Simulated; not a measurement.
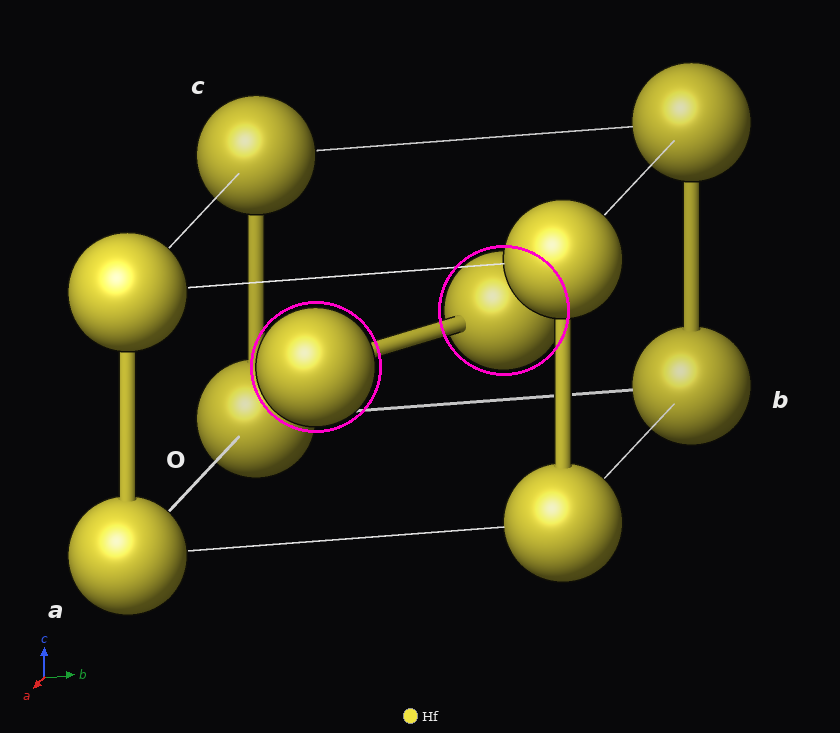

Crystal: Hf, the input geometry of an electronic-structure calculation (not necessarily at equilibrium); the starting structure was generated, so it need not be a known form of this composition. One unit cell; the ringed atoms, with their copies on corners, edges and faces, form one crystallographic orbit. All values are computed from the atomic coordinates in the standard setting (tolerance 0.002 Å).

a = 4.995 Å, b = 4.995 Å, c = 3.102 Å, α = 90.00°, β = 90.00°, γ = 120.00°; space group P6/mmm (No. 191).

Q: Which Wyckoff position do the ringed atoms fill?

A: Hf on 2d, site symmetry -6m2: 24 operations a cell over 12 that keep the site give 2 atoms, with 0 free parameters.

Q: List their coordinates.

A: (1/3, 2/3, 1/2); (2/3, 1/3, 1/2).

Cost: the run behind this (3 atoms in its input) took 23 s on one thread (processor not recorded). The program was a development build.
